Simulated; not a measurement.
Ti$_{3}$Nb (8 atoms in the cell), run with an electronic-structure code.

```
crystal:
  lattice:
    - [3.63674214, 0.0, 0.0]
    - [0.0, 3.63674214, 0.0]
    - [0.0, 0.0, 3.63674214]
  atoms:
    - { symbol: Ti, position: [0.0, 0.5, 0.25] }
    - { symbol: Ti, position: [0.0, 0.5, 0.75] }
    - { symbol: Ti, position: [0.25, 0.0, 0.5] }
    - { symbol: Ti, position: [0.75, 0.0, 0.5] }
    - { symbol: Ti, position: [0.5, 0.75, 0.0] }
    - { symbol: Ti, position: [0.5, 0.25, 0.0] }
    - { symbol: Nb, position: [0.0, 0.0, 0.0] }
    - { symbol: Nb, position: [0.5, 0.5, 0.5] }
basis:
  ecutwfc: 420
kpoints:
  mp_grid: { grid: [8, 8, 8] }
hamiltonian:
  xc: pbe
scf:
  occupations: { method: gaussian, width: 0.1 }
  max_iter: 80
output:
  forces: true
  eigenvalues: true
  stress: true
```

Launched with:
```bash
dft run input.yaml --threads 1 --pin off --max-ram 2560MiB --backend cpu --events-out ev --progress --plain --runs-dir out
```

Q: How does the iteration go?

A: Converged, in 9 iterations. The residual falls at every step. The input holds a fault (a lattice far too small). The SCF closed all the same, which doesn't make the results meaningful for the real system.

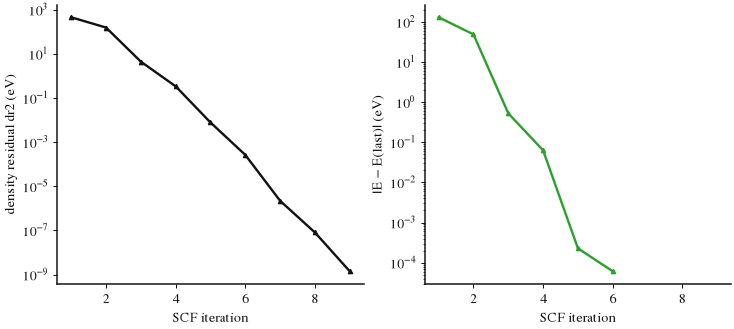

SCF iterations of a calculation: density residual dr2, distance of the Harris–Foulkes energy from its last value. Energy differences below 3 × 10⁻⁶ eV aren't drawn. The starting density is a sum of atomic densities corrected by a trained network.

Cost: the run behind this (8 atoms in its input) needed 15 s of wall time on one thread of Arm Neoverse V1, with a peak memory of 0.37 GiB. The host was shared with other jobs. The program was a development build.
